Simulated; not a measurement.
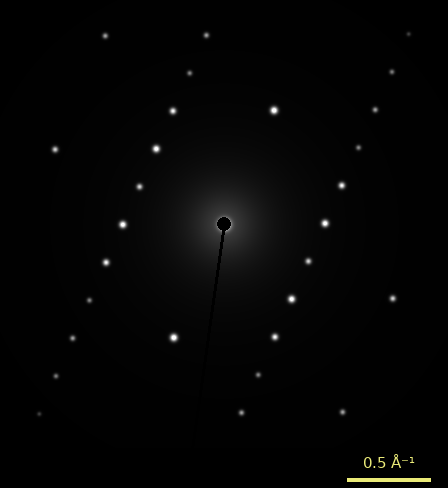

The pattern is a kinematic simulation for 120 kV electrons (no multiple scattering; isotropic B = 0.8 Å²).

It belongs to Ti, space group P6/mmm (No. 191), a = 4.629 Å, c = 2.857 Å (hexagonal axes). Structure: coordinates from a relaxation with DFT, RPBE, plane waves (420 eV) with PAW, scalar-relativistic; the starting structure was generated, so it need not be a known form of this composition.

### Determine the zone axis from the geometry of the pattern.

The spots form a rectangular net whose two shortest vectors correspond to d = 4.01 Å and 1.80 Å, 90.0° apart. They index as 0 -1 0 (itself too weak to see) and -2 1 1, so the zone axis is ±[102] (or an equivalent direction of <102>).

### List the strongest reflections.

Strongest reflections with d > 0.80 Å, one of each family (|F|² from tabulated Gaussian fits of the electron scattering factors, times a small damping for the curvature of the Ewald sphere):

| hkl | d (Å) | I (strongest = 100) |
| --- | --- | --- |
| 0 3 0 | 1.336 | 100 |
| 2 0 -1 | 1.641 | 77 |
| 2 1 -1 | 1.339 | 45 |
| 4 -2 -2 | 0.899 | 25 |
| 2 -1 -1 | 1.798 | 24 |
| 2 3 -1 | 0.875 | 10 |

Cost: the RPBE relaxation behind this (3 atoms in its input) took 6.9 s on 2 threads of Arm Neoverse V2. The host was shared with other jobs. The program was a development build.
